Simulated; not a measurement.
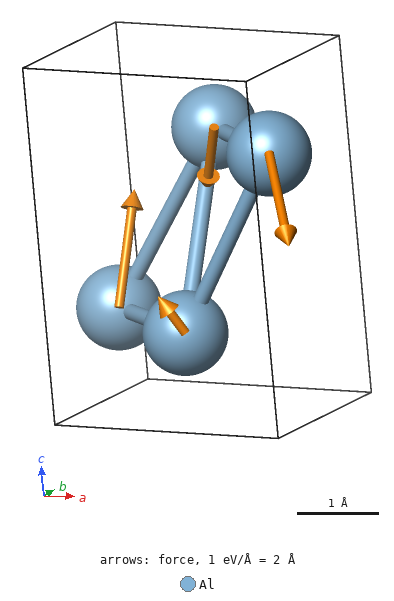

Starting geometry of crystalline Al (a generated structure, set up in P1) (coarse preliminary run) with the computed forces as orange arrows. A ball-and-stick model of the cell of the calculation, seen slightly off an axis.

Level of theory: DFT PBE, scalar-relativistic, plane waves, PAW. Set-up: plane-wave cutoff 420 eV; k-point mesh 8 × 6 × 6; occupations gaussian; smearing width 0.2 eV; no spin polarisation; cell and atoms relaxed; force threshold 0.025 eV/Å; at most 60 steps.

**Is this structure relaxed? If not, where do the atoms go?**

It isn't relaxed: the largest force vector, on an Al atom, is 0.77 eV/Å. The final displacements follow the starting forces only in part (cosine between the two patterns 0.78). The atom that moves furthest relative to the cell is an Al atom (0.15 Å roughly along [3 −1 −1]). The drawn cell changes as follows: a 2.878 → 2.902 Å (+0.8 %), b 4.942 → 4.920 Å (−0.4 %), c 4.976 → 4.920 Å (−1.1 %), β 91.0° → 90.0°, γ 91.4° → 90.0°; the volume changes by −0.6 %. Some distances before and after: Al–Al 3.019 → 2.823 Å, Al–Al 3.038 → 2.857 Å, Al–Al 2.674 → 2.823 Å, Al–Al 2.981 → 2.856 Å. The space group (tolerance 0.01 Å) goes from P1 (No. 1) to Immm (No. 71). Over 3 accepted moves (4 points after the start) the energy falls by 26.2 meV per atom. Largest force component: 0.57 eV/Å at the start, 0.00032 eV/Å at the end. Pressure: 0.30 GPa at the start and 0.05 GPa at the end. At 1 point the geometry stayed and the basis and grid were re-selected for the new cell (energy shift of less than 0.05 meV per atom at most each time).

Run time: the PBE cell relaxation behind this (4 atoms in its input) needed 54 s of wall time on one thread of Arm Neoverse V1, with a peak memory of 0.42 GiB. Command: `dft run input.yaml --threads 1 --pin off --max-ram 2560MiB --backend cpu --events-out ev --progress --plain --runs-dir out`. The host was shared, so the time is rough. The program was a development build.
